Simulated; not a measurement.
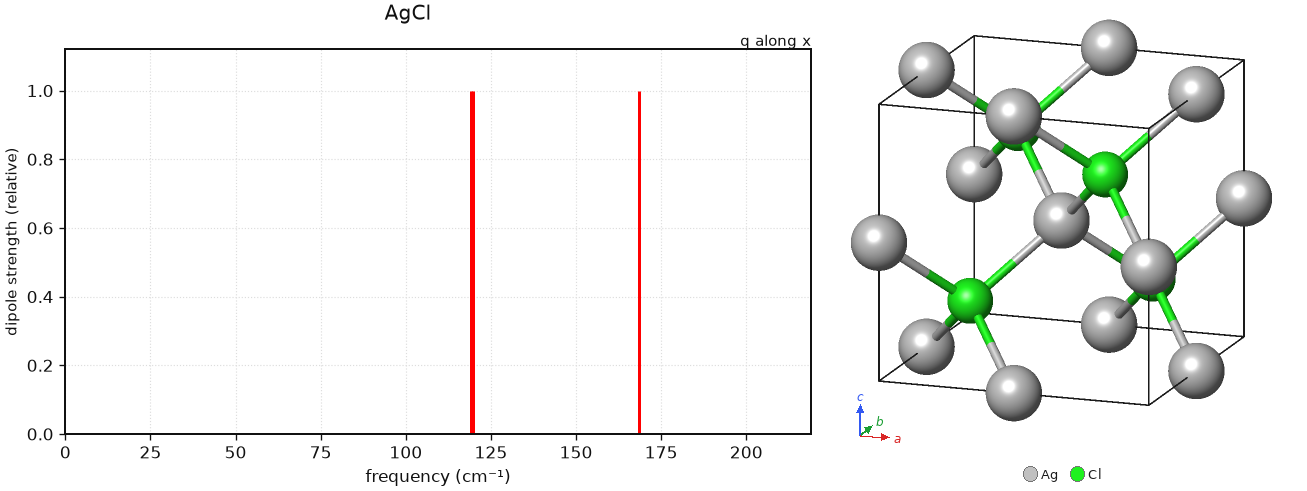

The figure shows the polar optical modes, transverse and longitudinal, approaching the zone centre along x for AgCl, space group F-43m (No. 216) (cell built by us, not taken from a database). The spectrum is scaled to its strongest line. The conventional cell is drawn beside the plot.

The given structure:
```cif
data_structure
_symmetry_space_group_name_H-M 'P 1'
_symmetry_Int_Tables_number 1
_cell_length_a 4.2842
_cell_length_b 4.2842
_cell_length_c 4.2842
_cell_angle_alpha 60.001
_cell_angle_beta 60.001
_cell_angle_gamma 60.001
_cell_volume 55.60
loop_
_atom_site_label
_atom_site_type_symbol
_atom_site_fract_x
_atom_site_fract_y
_atom_site_fract_z
_atom_site_occupancy
Ag1 Ag 0.24935 0.24935 0.24935 1
Cl1 Cl 0.99940 0.99940 0.99940 1
```

How it was computed, with an electronic-structure code: optical phonons of an insulator on the approach to the zone centre along x, y and z with the field of polar modes, imaginary frequencies are negative; plane waves with PAW datasets. Level: PBE, no spin polarisation.

wave cutoff 420 eV; k mesh 12×12×12; occupations fixed; pressure 0 GPa.

The computed values:

```
at  frequency (cm⁻¹)  degeneracy  dipole strength ((D/Å)²/amu)
 x             119.2           1                           1.4
 x             119.6           1                           1.4
 x             168.6           1                           1.4
```

The PBE phonon run behind this took 6.8 min of wall time on one thread of Arm Neoverse V1, with a peak memory of 1.5 GiB. Command: `dft run input.yaml --threads 1 --pin off --max-ram 2048MiB --backend cpu --events-out ev --progress --plain --runs-dir out`. The host was shared with other jobs. The program was a development build.
